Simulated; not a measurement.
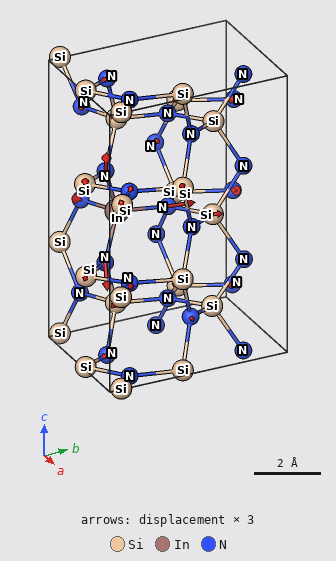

A relaxation of a defect cell of composition Si$_{17}$InN$_{24}$ (cell charge +1). The starting structure is drawn; red arrows show the displacements, magnified 3 times.

The picture is a ball-and-stick view of the cell of the calculation (origin shifted), seen slightly off an axis.

All numbers below come from an electronic-structure code, DFT, PBEsol, PAW, plane waves. (plane-wave cutoff 420 eV; k-point mesh 1 × 1 × 1; mesh shifted by (0.25, 0.25, 0.25); collinear spin; atoms relaxed in a fixed cell; force threshold 0.03 eV/Å; at most 80 steps)

### Which element moves most?

Nitrogen: up to 0.31 Å, against 0.20 Å for silicon.

### Describe the change and its energy.

Over 4 geometry steps the energy falls by 6.633 eV per cell of the calculation. The largest force component goes from 15 to 0.023 eV/Å. The atom that moves furthest is an N atom (0.31 Å along [1 3 0]). Largest moves by element: N 0.31 Å, Si 0.20 Å, In 0.10 Å. The lattice vectors keep their values. Among the contacts that change: In–N 1.690 → 2.030 Å, In–N 1.760 → 2.030 Å, In–N 1.724 → 1.985 Å, In–N 1.773 → 1.986 Å. Among the angles between lasting bonds that change: Si–N–Si 121.4° → 135.6°, Si–N–Si 120.9° → 133.0°, Si–N–Si 123.8° → 135.7°. The program noted that the starting moments weren't kept. The run took 31 s on 7 threads of Arm Neoverse-V2, peak memory 1.2 GiB.

Limits of the set-up: the periodic images lie only 7.6 Å apart, so the values are limited by the cell's size; the cell is charged, on a uniform background, and energies carry no finite-size correction.
